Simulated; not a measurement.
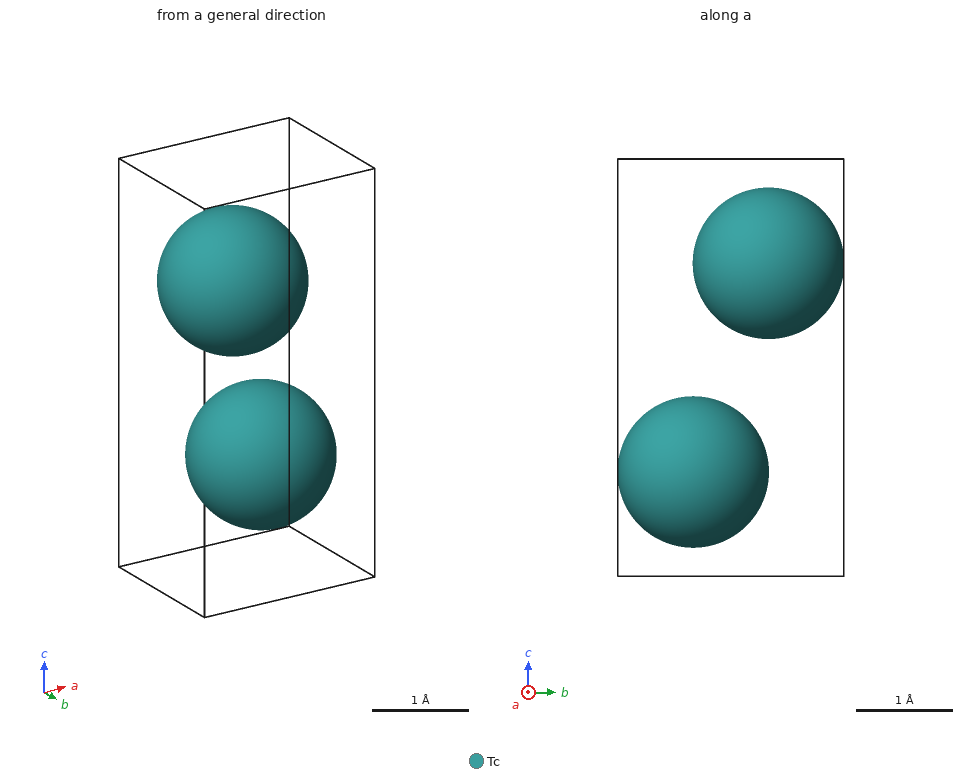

Structure drawing (spheres-only), viewed from a general direction and along the a axis. The conventional unit cell is outlined; an atom on or near a face, edge or corner is repeated at each equivalent position.

Q: How many atoms does the box hold, once sharing is allowed for?

A: 2 (technetium), counting shared atoms by their share.

Q: Give the crystal system and centring.

A: Primitive hexagonal.

Q: Name the space group.

A: P6_3/mmc (No. 194), with Tc on 2d.

Q: Identify the structure type.

A: Hexagonal close-packed (Mg type).

It derives from the standard structure of this element. The cell was then set to another volume. It was relaxed at fixed volume with the program, DFT r2SCAN, scalar-relativistic, plane waves, PAW.

At this level of theory the cell isn't at rest (compressed, at 5 GPa), so its distances can differ from those at equilibrium, the more so the softer the solid.

Time and hardware: a run of the r2SCAN fixed-volume relaxation behind this (2 atoms in its input) needed 3.4 s on 8 threads (processor not recorded). The program was a development build.
